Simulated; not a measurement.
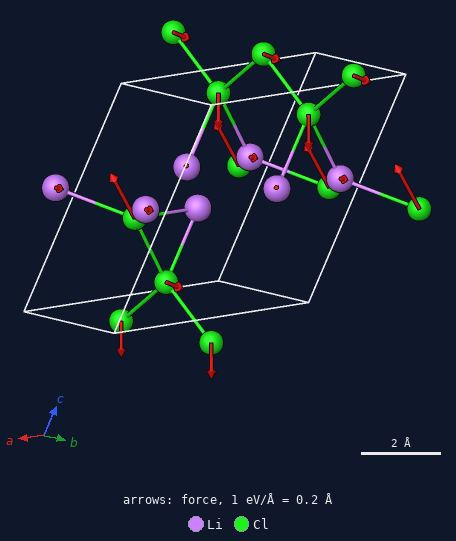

Starting geometry of solid LiCl (a generated structure, set up in Pm) (coarse preliminary run) with the computed forces as red arrows. Style: ball-and-stick. Shown: the cell of the calculation, from a free direction.

Computed with DFT PBE, scalar-relativistic, plane waves, PAW. Settings: plane-wave cutoff 420 eV; k-point mesh 3 × 6 × 3; occupations gaussian; smearing width 0.1 eV; no spin polarisation; cell and atoms relaxed; force threshold 0.04 eV/Å; at most 70 steps.

What follows when this structure is relaxed?

Answer. It isn't relaxed: the largest force vector, on a Cl atom, is 7.65 eV/Å. The final displacements follow the starting forces only in part (cosine between the two patterns 0.39). Over 22 accepted moves (23 points after the start) the energy falls by 2221 meV per atom. Largest force component: 6.5 eV/Å at the start, 0.026 eV/Å at the end. Pressure: 22.75 GPa at the start and 0.08 GPa at the end. The SCF was repeated once at an unchanged geometry on a basis and grid sized afresh for the cell, which shifted the energy by less than 0.05 meV per atom at most. The largest move relative to the cell is that of a Cl atom, 1.68 Å along [2 0 −3]. By element the largest moves are Cl 1.68 Å, Li 1.58 Å. The drawn cell changes as follows: a 6.367 → 6.270 Å (−1.5 %), b 3.632 → 3.592 Å (−1.1 %), c 6.367 → 6.257 Å (−1.7 %), β 120.0° → 116.1°; the volume changes by −0.7 %. Among the contacts that change: Cl–Cl 2.069 → 4.034 Å, Cl–Cl 2.226 → 4.124 Å, Cl–Li 3.721 → 2.326 Å, Cl–Li 3.721 → 2.514 Å. New bonds form: Cl–Li (3.72 → 2.33 Å), Cl–Li (3.72 → 2.51 Å), Cl–Li (3.72 → 2.52 Å), Cl–Li (3.72 → 2.54 Å). Bonds break: Cl–Cl (2.07 → 4.03 Å), Cl–Cl (2.23 → 4.12 Å). Among the angles between lasting bonds that change: Cl–Li–Cl 60.0° → 116.1°, Cl–Li–Cl 120.1° → 91.1°, Li–Cl–Li 109.3° → 85.9°. The space group stays Pm (No. 6).

The PBE cell relaxation behind this (6 atoms in its input) needed 2.6 min of wall time on one thread of Arm Neoverse V1, with a peak memory of 0.34 GiB. Launch command: `dft run input.yaml --threads 1 --pin off --max-ram 2560MiB --backend cpu --events-out ev --progress --plain --runs-dir out`. The host was shared with other jobs. The program was a development build.
